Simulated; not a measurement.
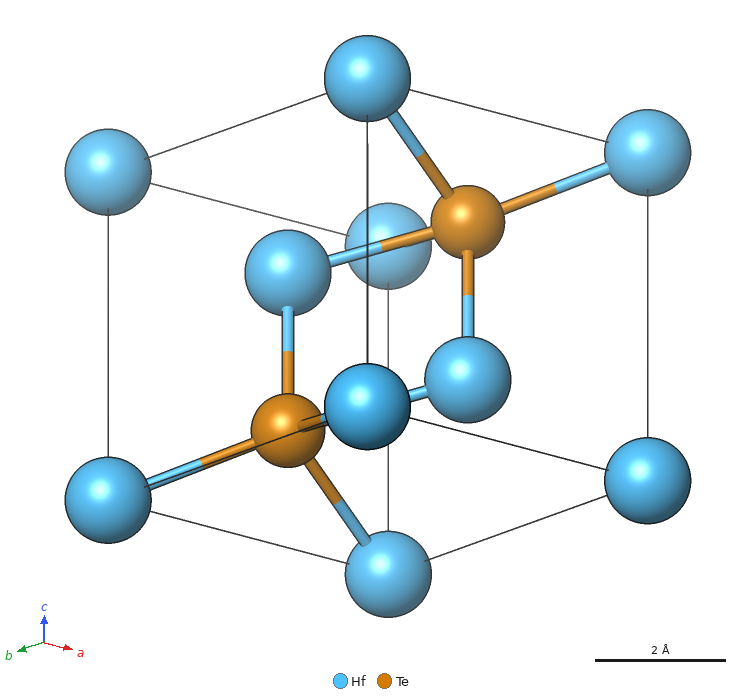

An orthographic ball-and-stick view of the structure, from a general direction. Atoms at the boundary of the conventional unit cell (the box) are drawn once for each face, edge or corner they touch.

The box has a = 4.82 Å, b = 4.82 Å, c = 6.01 Å, α = 90.00°, β = 90.00°, γ = 120.00°.

Read off the composition.

Hf$_{3}$Te$_{2}$. The cell holds 3 Hf, 2 Te, counting shared atoms by their share.

Which of the 230 space groups is it?

P-3m1 (No. 164), with Hf on 1a, Hf on 2d and Te on 2d.

Describe the connectivity.

The bonds build a three-dimensional framework.

The model was built from a textbook structure type filled with these elements (whether it is the usual form wasn't checked). A relaxation with DFT PBE, scalar-relativistic, plane waves, PAW gave the geometry drawn.

The PBE cell relaxation behind this (5 atoms in its input) needed 1.7 min of wall time on one thread (processor not recorded). The program was a development build.
